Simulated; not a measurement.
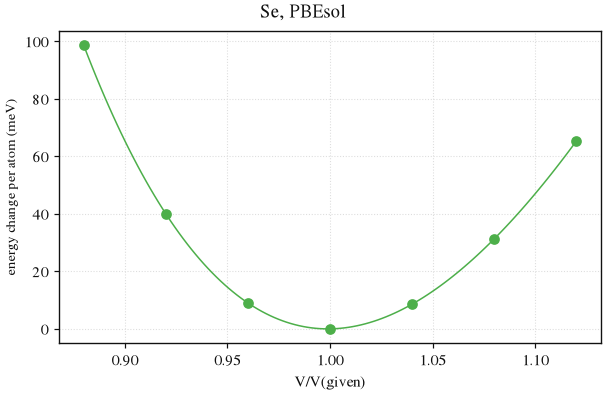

The figure shows the energy change per atom against V/V(given) for Se, space group Pm-3m (No. 221).

Starting cell:
```yaml
crystal:
  lattice:
    - [2.78618, 0.00000, 0.00000]
    - [0.00000, 2.78618, 0.00000]
    - [0.00000, 0.00000, 2.78618]
  atoms:
    - { symbol: Se, position: [0.00000, 0.00000, 0.00000] }
```

Computed with an electronic-structure code: plane-wave DFT, scalar-relativistic PAW made under PBE with cores redone for the functional, no dispersion; the given relaxed cell is scaled uniformly, energy at zero smearing counts from the unscaled cell, pressure at the given Fermi-Dirac smearing is positive in compression. Level: PBEsol, no spin polarisation.

```json
{"setting": "wave cutoff", "value": "420 eV"}
{"setting": "smearing width", "value": "0.1 eV"}
{"setting": "k mesh", "value": "13×13×13"}
```

V(given) is 21.63 Å³/atom.

This calculation gives: equilibrium volume 21.61 Å³/atom and bulk modulus 81.6 GPa.

Now the level changes from PBEsol to LDA, each curve being scaled from that level's own relaxed cell. Predict the effect.

The equilibrium volume falls from 21.61 to 21.21 Å³/atom (−1.9 %) and the bulk modulus rises from 81.6 to 86.1 GPa (+5.5 %).

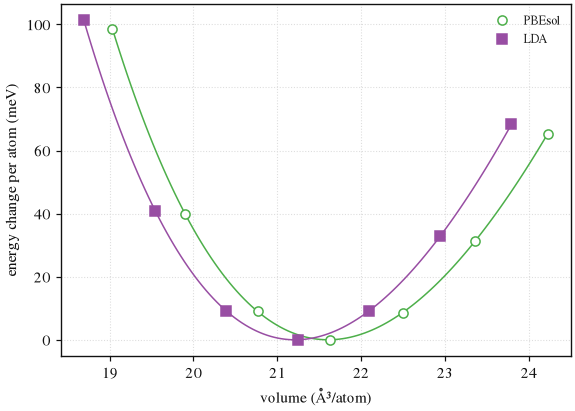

The two results together.

V0 and the bulk modulus come from third-order Birch–Murnaghan fits.

Cost: 14 timed runs behind this took 0.53 to 0.99 s of wall time each (median 0.59 s), on 2 threads of AMD EPYC 7R13 (Zen 3), where recorded. Some hosts were shared, so the times are rough. The program was a development build.
